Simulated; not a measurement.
**Band-structure calculation of MoN2**

- system: MoN2 (R3m, 3 atoms in the cell)
- method: DFT r2SCAN+D3(BJ), scalar-relativistic, plane waves, PAW, no spin polarisation

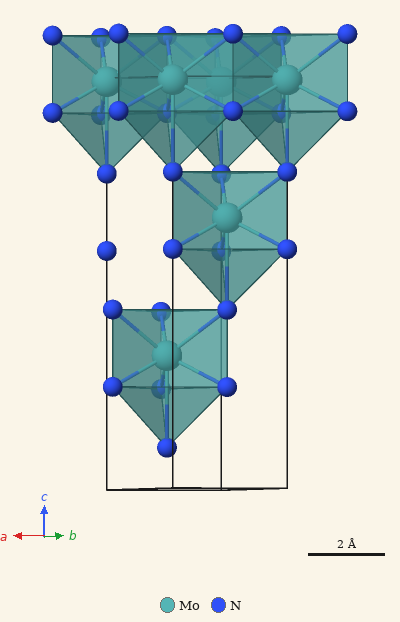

Fig. 1: The structure (polyhedral view of the cell 3 times as large as that of the calculation, set on its symmetry axes, seen at an oblique angle; polyhedra are completed across the faces of the cell).

### The input
```yaml
crystal:
  lattice:
    - [1.5123863881, 0.8731766872, 3.6162121441]
    - [-1.5123863881, 0.8731766872, 3.6162121441]
    - [0.0, -1.7463533777, 3.6162121432]
  atoms:
    - { symbol: Mo, position: [1.0085461236, 0.0085461236, 0.0085461236] }
    - { symbol: "N", position: [0.2318499537, 0.2318499537, 0.2318499537] }
    - { symbol: "N", position: [0.4196039226, 0.4196039226, 0.4196039226] }
basis:
  ecutwfc: 500
kpoints:
  mp_grid: { grid: [18, 18, 18] }
  band_path:
    path:
      - [[0.0, 0.0, 0.0], [-0.5, -0.5, -0.5], [-0.5, -0.20553583, -0.79446417]]
      - [[-0.20553583, 0.20553583, -0.5], [0.0, 0.0, -0.5], [0.0, 0.0, 0.0], [0.0, 0.35276792, -0.35276792]]
      - [[-0.35276792, 0.0, -0.64723208], [-0.5, 0.0, -0.5], [0.0, 0.0, 0.0]]
    npoints: 12
hamiltonian:
  xc: r2scan
  dispersion: d3bj
scf:
  occupations: { method: fermi_dirac, width: 0.1 }
  n_extra_bands: 6
output:
  forces: true
  stress: true
  eigenvalues: true
```

Launched with:
```bash
dft run input.yaml --threads 2 --pin off --max-ram 5120MiB --backend cpu --events-out ev --progress --plain --runs-dir out
```

### What the program printed
```
Warning: the engine holds no damping parameters fitted to this dispersion correction and functional, so the run takes those fitted to r2scan beside the three-body term, which d3bj leaves out (hamiltonian.dispersion, under Limitations)
scf.n_extra_bands = 6 over 12 filled bands (N_el = 24.0): the run solves 18 bands
Engine: dft, x86_64-unknown-linux-gnu
Pseudopotentials: kind: paw
Pseudopotential: Mo, paw, valence charge 14, recommended cutoff 500 eV (meta_gga), Mo.paw
Pseudopotential: N, paw, valence charge 5, recommended cutoff 500 eV (meta_gga), N.paw
Functional definition: r2SCAN
  parameter k0 = 0.174
  parameter k1 = 0.065
  parameter a1 = 4.9479
  exchange = r2scan_x(k0 = k0, k1 = k1, a1 = a1)
  correlation = r2scan_c
Crystal: 3 atoms, lattice volume = 28.653 Å³
Basis set: ecut = 500 eV, 739 PW (Γ), exchange–correlation on 120×120×120 points (64 copies of the dense FFT grid, shifted against one another)
Bands: 18, of which v1, the nominal top of the filled ones, is band 12 counted from 1 (11 counted from 0)
Symmetry: 6 space group operations
Space group: R3m (ITA 160), of the structure as read, at distance tolerance 3.1e-5 Å
k-points: 580 of 5832 (time reversal used)
Non-local potential: Mo, projectors of the file, l = 0: 3, l = 1: 2, l = 2: 2, l = 3: 1
Non-local potential: N, projectors of the file, l = 0: 2, l = 1: 2, l = 2: 1
PAW form: soft (Blöchl's): semilocal exchange-correlation on the pseudo side does not see the compensation charge
PAW frozen core: Mo, regenerated for the run's functional (the file was generated under x = pbe(κ = 0.804, μ = 0.2195149727645171), c = pbe(β = 0.06672455060314922))
PAW frozen core: N, regenerated for the run's functional (the file was generated under x = pbe(κ = 0.804, μ = 0.2195149727645171), c = pbe(β = 0.06672455060314922))
PAW one-centre angular grid: Mo, 590 points (default); XC on 160 Gauss nodes
PAW one-centre angular grid: N, 302 points (default); XC on 160 Gauss nodes
Initial density: superposition of atomic densities (neutral atoms: chi_scale 0, normalization atom), corrected by the library's trained network
Initial wavefunctions: pseudopotential atomic-orbital guess
Functional: x = r2scan, c = r2scan; τ floored in thin density (d = 2e-4 eV/Å³)
SCF iter   1: F=—  HF=-5736.201740 eV  |F-HF|=—  |Δ(HF+E_count)|=         —  Δρ=1.88e-2  dr2=4.62e-2  dr2_τ=1.94e-1  ethr=1.77e-3  ⟨swp⟩=5.6  Hψ=55819  notcnv=0
preconditioner: auto → none  [metal: Δε(μ)=0.006 eV  Ē_g=12.210 eV  σ=0.100 eV  W_gap=0.01  n_scr=8 (ndim 8)  ℏωp=27.7 eV  f_vac=0.000  D(μ)=0.97/eV (n_scr^D=8)  sad-step TF]
SCF iter   2: F=—  HF=-5736.256442 eV  |F-HF|=—  |Δ(HF+E_count)|=   5.47e-2  Δρ=1.03e-2  dr2=1.11e-2  dr2_τ=1.06e-3  ethr=1.93e-4  ⟨swp⟩=2.0  Hψ=23004  notcnv=0  defer=119
SCF iter   3: F=—  HF=-5736.262342 eV  |F-HF|=—  |Δ(HF+E_count)|=   5.90e-3  Δρ=7.85e-3  dr2=2.52e-2  dr2_τ=2.57e-3  ethr=4.64e-5  ⟨swp⟩=2.0  Hψ=14937  notcnv=0  defer=119
SCF iter   4: F=—  HF=-5736.258647 eV  |F-HF|=—  |Δ(HF+E_count)|=   3.70e-3  Δρ=2.45e-3  dr2=2.05e-3  dr2_τ=2.34e-4  ethr=4.64e-5  ⟨swp⟩=2.2  Hψ=14596  notcnv=0  defer=119
SCF iter   5: F=—  HF=-5736.258482 eV  |F-HF|=—  |Δ(HF+E_count)|=   1.65e-4  Δρ=1.00e-3  dr2=2.38e-4  dr2_τ=3.55e-5  ethr=8.55e-6  ⟨swp⟩=1.0  Hψ=10383  notcnv=0  defer=119
SCF iter   6: F=—  HF=-5736.258484 eV  |F-HF|=—  |Δ(HF+E_count)|=   1.45e-6  Δρ=2.74e-4  dr2=1.20e-5  dr2_τ=1.58e-6  ethr=9.90e-7  ⟨swp⟩=2.4  Hψ=14341  notcnv=0  defer=119
SCF iter   7: F=—  HF=-5736.258494 eV  |F-HF|=—  |Δ(HF+E_count)|=   1.08e-5  Δρ=9.43e-5  dr2=1.07e-6  dr2_τ=2.18e-7  ethr=5.02e-8  ⟨swp⟩=2.2  Hψ=15027  notcnv=0  defer=119
SCF iter   8: F=—  HF=-5736.258496 eV  |F-HF|=—  |Δ(HF+E_count)|=   1.18e-6  Δρ=3.11e-5  dr2=1.45e-7  dr2_τ=9.87e-9  ethr=4.45e-9  ⟨swp⟩=2.5  Hψ=17051  notcnv=0  defer=119
SCF iter   9: F=-5736.258496 eV  HF=-5736.258496 eV  |F-HF|=1.34e-9  |Δ(HF+E_count)|=   1.66e-7  Δρ=3.15e-6  dr2=1.85e-9  dr2_τ=3.83e-10  ethr=4.17e-10  ⟨swp⟩=6.3  Hψ=43804  notcnv=0
SCF 1 converged in 9 iterations: F = -5736.258496 eV  dr2 = 1.85e-9
  greatest PAW one-centre occupation: 0.997 electrons in one spin orbital (limit 2), on the Mo atom at site 0 (counted from 0), in its partial waves of l = 0
NSCF: frozen V_eff on 87 k-points
SCF converged after 9 iterations
Free energy (F): -5736.258496 eV
Harris-Foulkes:  -5736.258496 eV  (|F-HF|=1.34e-9)
Internal energy: -5736.226786 eV  (E = F + TS)
E sigma→0 (E₀):  -5736.242641 eV
Entropy (-TS):   -0.031710 eV (-10.570 meV/atom)
Fermi energy:    16.488110 eV
--- Per-component energies (eV) ---
  E_band       = -80.159313
  E_kinetic    = 703.313112
  E_local      = -1261.192778  (includes V_loc(G=0)·N_el)
  E_nonlocal   = 233.605643
  E_hartree    = 412.580121
  E_xc         = -298.197413
  E_vxc        = -425.893880  (∫ρ·V_xc dr)
  E_paw        = -3473.495810  (= ΣΔE_a)
  E_vpaw       = -181.761105  (= ΣTr[D̂ρ^β])
  E_aug_tail   = 0.000032  (compensation charges beyond the density's cutoff)
  E_vtau       = 26.608286  (kinetic-family band-sum trace: ∫τ·v_τ [+ j·A + Jᵃ·Aᵃ] dr)
  E_ewald      = -2052.083720
  E_disp       = -0.475640  (pairwise vdW)
  E_core_change = -0.280333  (= ΣΔE_core)
  E_smearing   = -0.031710  (= −TS)
  E_closure    = -0.000000  (closes the sum)
  Σ components = -5736.258496   (vs F -5736.258496, Δ=0.00e0)
--- Forces (eV/Å), atoms counted from 1 ---
  atom   1  Mo    -0.00000000     0.00000000    -0.00025257
  atom   2  N     -0.00000000    -0.00000000     0.00014139
  atom   3  N     -0.00000000    -0.00000000     0.00012988
  max |Σ_I F_I| component: 1.87e-5 eV/Å
--- Stress (GPa, compression-positive) ---
       20.396666       0.000000       0.000000
        0.000000      20.396666      -0.000000
        0.000000      -0.000000      20.409353
  P = ⅓ Tr σ = 20.4009 GPa (204.009 kbar)
--- Band table (eV; the first three rows and the last of 580) ---
  k-point 0: bands = ["-47.7721", "-21.0829", "-20.9244", "-20.9244", "-2.7180", "3.3748", "7.5868", "9.7051", "9.7051", "12.2887", "12.2887", "18.5965", "18.9716", "19.3030", "19.3030", "21.6958", "21.6958", "22.2837"]
  k-point 1: bands = ["-47.7694", "-21.0798", "-20.9500", "-20.9296", "-2.6607", "3.3193", "7.6134", "9.6792", "9.7674", "12.2281", "12.3372", "18.2941", "18.9687", "19.3977", "19.5414", "21.6034", "21.6688", "22.4289"]
  k-point 2: bands = ["-47.7616", "-21.0743", "-21.0196", "-20.9447", "-2.4954", "3.1616", "7.6841", "9.6324", "9.9430", "12.0742", "12.4580", "17.7983", "18.8667", "19.6502", "19.8516", "21.5195", "21.5911", "22.7763"]
  k-point 579: bands = ["-47.7696", "-21.1558", "-20.9271", "-20.9271", "-1.2150", "0.4616", "9.3268", "9.3268", "12.5168", "13.4040", "13.4040", "14.4815", "18.4060", "18.4060", "18.4127", "21.6893", "21.6893", "21.7777"]
```

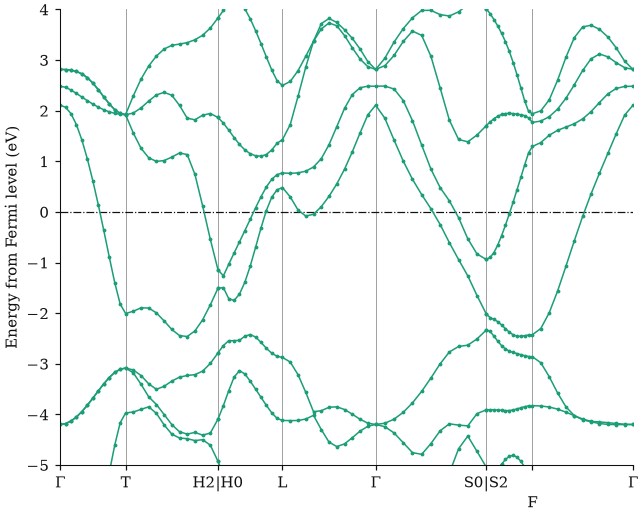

Fig. 2: Band structure along Γ–T–H2|H0–L–Γ–S0|S2–F–Γ, with energies from the Fermi level. Bands cross the Fermi level: a metal at this level of theory.

### Results in brief

- outcome: converged
- space group (tolerance 0.01 Å): R3m (160)
- electrons treated: 24
- free energy: −5736.2585 eV
- Fermi energy: 16.488 eV
- gap on the k-point mesh: none (metallic)
- pressure: 20.40 GPa
- largest force (length of the vector): under 0.001 eV/Å
- hardware: 2 threads of Intel Xeon @ 2.90GHz (Ice Lake), 192 GiB of memory available, shared host
- wall time: 44 s (CPU time 86 s)
- peak memory: 0.82 GiB

### Notes

Results are sensitive to the k-point mesh. Notes on the run: the dispersion correction has no parameters fitted for this combination and takes those fitted for r2SCAN with other terms. The cell is under a pressure of 20 GPa at this level, so it is not at its volume of zero pressure.
